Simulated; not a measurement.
System: YPb3.

Input file:

```
crystal:
  lattice:
    - [4.8972587256, 0.0, 0.0]
    - [0.0, 4.8972587256, 0.0]
    - [0.0, 0.0, 4.9031860537]
  atoms:
    - { symbol: "Y", position: [0.0, 0.0, 0.0] }
    - { symbol: Pb, position: [0.0, 0.5, 0.5] }
    - { symbol: Pb, position: [0.5, 0.0, 0.5] }
    - { symbol: Pb, position: [0.5, 0.5, 0.0] }
basis:
  ecutwfc: 420
kpoints:
  mp_grid: { grid: [8, 8, 8] }
  band_path:
    path:
      - [[0.0, 0.0, 0.0], [0.0, 0.5, 0.0], [0.5, 0.5, 0.0], [0.0, 0.0, 0.0], [0.0, 0.0, 0.5], [0.0, 0.5, 0.5], [0.5, 0.5, 0.5], [0.0, 0.0, 0.5]]
      - [[0.0, 0.5, 0.0], [0.0, 0.5, 0.5]]
      - [[0.5, 0.5, 0.0], [0.5, 0.5, 0.5]]
    npoints: 14
hamiltonian:
  xc: pbe
scf:
  occupations: { method: gaussian, width: 0.1 }
  n_extra_bands: 10
output:
  forces: true
  stress: true
  eigenvalues: true
  populations: true
  dos: { projected: true, de: 0.02, nscf_kmesh: { grid: [10, 10, 10] } }
  bader: true
  write_density: true
  write_potential: true
  elf: true
  volumetric_format: npy
```

Run with:

```sh
dft run input.yaml --threads 1 --pin off --max-ram 2560MiB --backend cpu --events-out ev --progress --plain --runs-dir out
```

Below, planes, directions and counts refer to the conventional cell (a = 4.90 Å, b = 4.90 Å, c = 4.90 Å, α = 90.00°, β = 90.00°, γ = 90.00°).

Space group Pm-3m (the run itself found P4/mmm); a generated structure, not necessarily the stable one; computed without spin polarisation.

Method: DFT PBE, scalar-relativistic, plane waves, PAW.

### What can the converged valence pseudo-density and electron localisation function tell about the bonding?

Y–Pb (3.46 Å): ρ is about 0.12 e/Å³ halfway; the ELF is about 0.30 at the midpoint and 0.10 at its lowest between the atoms: no shared electron pair shows on this line.
Pb–Pb (3.46 Å): the density is about 0.13 e/Å³ at the midpoint; the ELF is about 0.25 at the midpoint (no shared electron pair shows on this line).
Bader's partition of the density gives Y +1.41 and Pb −0.47 e.

### Does the calculation make it a metal, or give it a gap?

It is gapless in this calculation (a metal or semimetal).

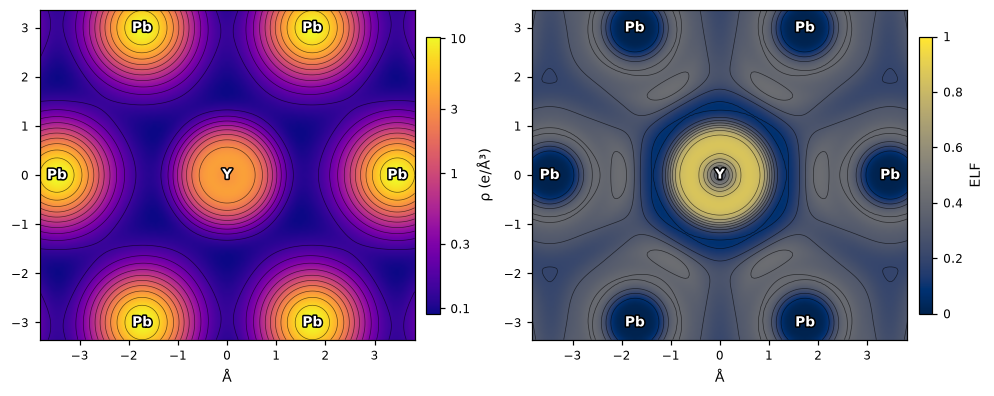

Computed valence pseudo-density and electron localisation function on the (111) plane of the conventional cell, in this order. 

Core electrons are frozen (PAW), and the valence fields are smoothed inside the atomic spheres.

The PBE single point behind this (4 atoms in its input) needed 73 s on one thread of Arm Neoverse V1, with a peak memory of 0.61 GiB. The host was shared, so the time is rough. The program was a development build.
